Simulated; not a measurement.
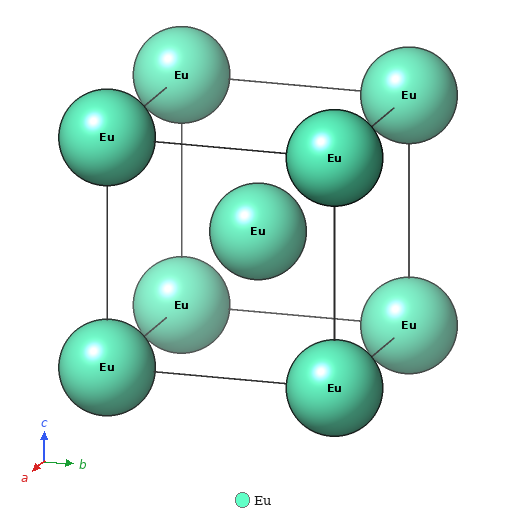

An orthographic spheres-only view of the structure, slightly off an axis. Atoms at the boundary of the conventional unit cell (the box) are drawn once for each face, edge or corner they touch.

Eu, body-centred cubic (W type), space group Im-3m (No. 229), a = 4.610 Å, b = 4.610 Å, c = 4.610 Å, α = 90.00°, β = 90.00°, γ = 90.00°. The cell started as the standard structure of this element. Earlier steps of the study may have refined or changed the cell and positions. A calculation with the program used it as input.

This one geometry was computed with an electronic-structure code (DFT, plane waves, PAW) at three levels of theory: PBE, LDA and PBEsol.

Question: Which level gives the highest pressure at this volume, and what does that say about its equilibrium volume?

Answer: Highest: PBE (-1.6 GPa), which points to the largest equilibrium volume. Lowest, with the smallest volume: LDA (-3.6 GPa). Levels within 0.5 GPa of each other can't be told apart.

Question: How does the band gap change with the level of theory?

Answer: All levels give a metal.

Question: Collect the results in a table.

Answer:
| level | cutoff (eV) | k-mesh of the run's cell | gap (eV) | pressure (GPa) | absolute moment (μB/atom) |
| --- | --- | --- | --- | --- | --- |
| PBE | 600 | 14×14×14 | metal | -1.6 | 7.33 |
| LDA | 420 | 14×14×14 | metal | -3.6 | 7.26 |
| PBEsol | 420 | 14×14×14 | metal | -2.6 | 7.34 |

Gaps are taken on the k-mesh, the band path or extra points of each run.

Wall-clock times: PBEsol single point, 2.6 s on 4 threads; LDA single point, 3.4 s on 4 threads; PBE single point, 9.3 s on 2 threads. The processor wasn't recorded. This isn't a like-for-like benchmark. The program was a development build.
